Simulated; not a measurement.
Structure (in its standard cell), the end point of a relaxation with DFT PBEsol, scalar-relativistic, plane waves, PAW; the starting structure was generated, so it need not be a known form of this composition:

```cif
data_structure
_symmetry_space_group_name_H-M 'P 1'
_symmetry_Int_Tables_number 1
_cell_length_a 5.3421
_cell_length_b 5.3421
_cell_length_c 3.8088
_cell_angle_alpha 90.000
_cell_angle_beta 90.000
_cell_angle_gamma 90.000
_cell_volume 108.70
loop_
_atom_site_label
_atom_site_type_symbol
_atom_site_fract_x
_atom_site_fract_y
_atom_site_fract_z
_atom_site_occupancy
Ba1 Ba 0.50000 0.00000 0.42636 1
Ba2 Ba 0.00000 0.50000 0.57364 1
S1 S 0.00000 0.00000 0.00000 1
S2 S 0.50000 0.50000 0.00000 1
```

**What does the kinematic electron diffraction pattern along [111] look like at 300 kV (B = 0.5 Å²)?**

The spots form a centred rectangular net whose two shortest vectors correspond to d = 3.78 Å and 3.10 Å, 65.8° apart. They are -1 1 0 and -1 0 1. The pattern has symmetry 2mm. No reflection of this zone is absent.

Strongest reflections with d > 1.13 Å, one of each family (|F|² from tabulated Gaussian fits of the electron scattering factors, times a small damping for the curvature of the Ewald sphere):

```json
{"hkl": "2 -2 0", "d (Å)": "1.889", "I (strongest = 100)": "100"}
{"hkl": "1 -1 0", "d (Å)": "3.777", "I (strongest = 100)": "62"}
{"hkl": "2 0 -2", "d (Å)": "1.551", "I (strongest = 100)": "32"}
{"hkl": "1 0 -1", "d (Å)": "3.101", "I (strongest = 100)": "25"}
{"hkl": "2 -1 -1", "d (Å)": "2.024", "I (strongest = 100)": "12"}
{"hkl": "3 -3 0", "d (Å)": "1.259", "I (strongest = 100)": "7"}
```

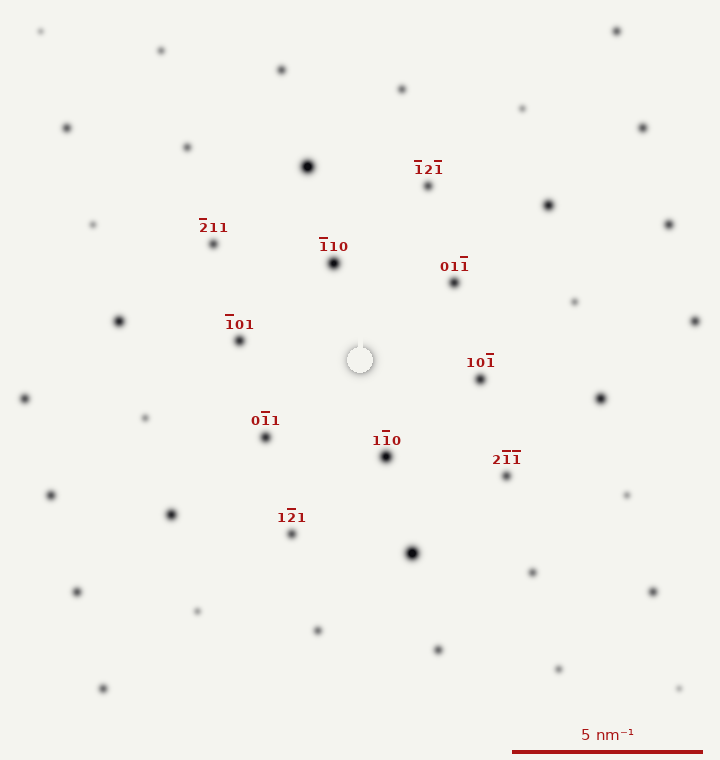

Calculated pattern, seen from the source side with [111] pointing towards the source.

Time and hardware: the PBEsol cell relaxation behind this (4 atoms in its input) needed 90 s of wall time on 4 threads (processor not recorded). The program was a development build.
